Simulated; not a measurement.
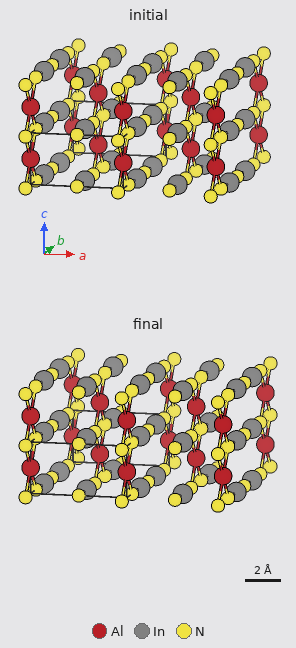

The structure of a crystal of AlIn$_{2}$N$_{3}$ (built on the SrCu2O3-65 type type) before (top) and after (bottom) a relaxation, at one scale.

A ball-and-stick model of the conventional cell (2 times the calculation's cell), repeated 2 × 1 × 2 with one cell outlined, seen slightly off an axis. Lengths and directions refer to the drawn axes.

These are results of an electronic-structure code, DFT, r2SCAN+rVV10, plane waves, PAW, not measurements. (plane-wave cutoff 500 eV; k-point mesh 6 × 6 × 8; occupations fermi dirac; smearing width 0.03 eV; no spin polarisation; cell and atoms relaxed; force threshold 0.01 eV/Å; at most 120 steps)

> What changed between the two?

After 5 accepted moves (6 points after the start) the energy has fallen by 2.5 meV per atom. The largest force component goes from 0.18 to 0.008 eV/Å. The pressure goes from −0.13 to 0.02 GPa. At 1 point the geometry stayed and the basis and grid were re-selected for the new cell (energy shift of 0.1 meV per atom at most each time). The largest moves relative to the cell, 0.006 Å, are those of In atoms. By element the largest moves are In 0.006 Å, N 0.004 Å. Al stays in place. The drawn cell changes as follows: a 5.487 → 5.701 Å (+3.9 %), b 10.468 → 10.366 Å (−1.0 %), c 3.025 → 3.021 Å (−0.1 %); the volume changes by +2.7 %. Some distances before and after: In–N 2.031 → 2.010 Å, In–N 1.935 → 1.922 Å, Al–N 1.974 → 1.962 Å. The space group stays Cmmm (No. 65).

Time and hardware: the r2SCAN+rVV10 relaxation behind this (6 atoms in its input) took 1.8 min (wall time) on 2 threads of Arm Neoverse V1, with a peak memory of 0.78 GiB. Launch command: `dft run input.yaml --threads 2 --pin off --max-ram 2211MiB --backend cpu --events-out ev --progress --plain --runs-dir out`. The host was shared, so the time is rough. The program was a development build.
